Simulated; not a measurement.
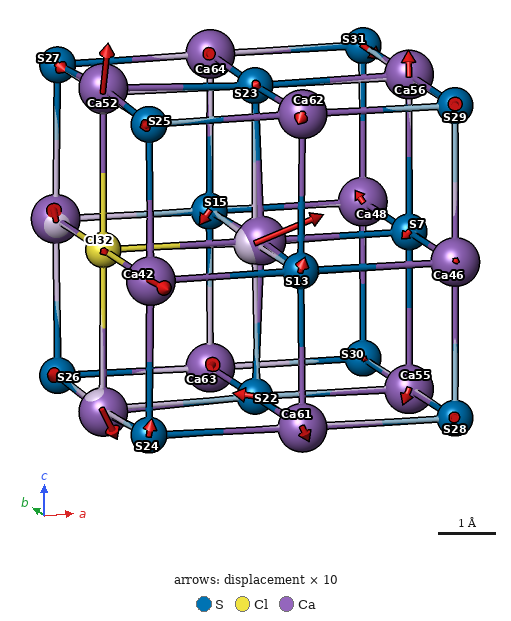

This is a relaxation of a defect cell of composition S₃₁ClCa₃₂ (cell charge +1). The starting structure is drawn faded, the final one solid; red arrows show the displacements, 10 times their true length.

Style: ball-and-stick. Shown: the atoms within 5.0 Å of the atom that moves most (axes of the cell of the calculation), slightly off an axis.

The calculation used an electronic-structure code, DFT, PBEsol, PAW, plane waves. Settings: plane-wave cutoff 420 eV; k-point mesh 1 × 1 × 1; mesh shifted by (0.25, 0.25, 0.25); no spin polarisation; atoms relaxed in a fixed cell; force threshold 0.03 eV/Å; at most 80 steps.

Question: What did the optimiser do to the structure, and how much energy did it gain?

Answer: A Ca atom moves most: 0.14 Å along [3 0 1]. By element the largest moves are Ca 0.14 Å, S 0.05 Å, Cl 0.02 Å. The cell doesn't change. Some distances before and after: Ca–S 2.866 → 2.720 Å, Ca–Cl 2.788 → 2.913 Å, Ca–Cl 2.812 → 2.913 Å, Ca–S 2.873 → 2.798 Å. Among the angles between lasting bonds that change: S–Ca–Cl 92.2° → 87.6°, S–Ca–S 178.8° → 175.2°, S–Ca–S 89.3° → 92.4°. The energy falls by 0.451 eV per cell of the calculation in 3 accepted moves (4 points after the start). Largest force component: 0.96 eV/Å at the start, 0.0013 eV/Å at the end. 1 step only repeated the SCF at the same geometry. Cost: 80 s on 8 threads of Arm Neoverse-V1, peak memory 2.5 GiB.

Limits of the set-up: the cell is charged, on a uniform background, and energies carry no finite-size correction.
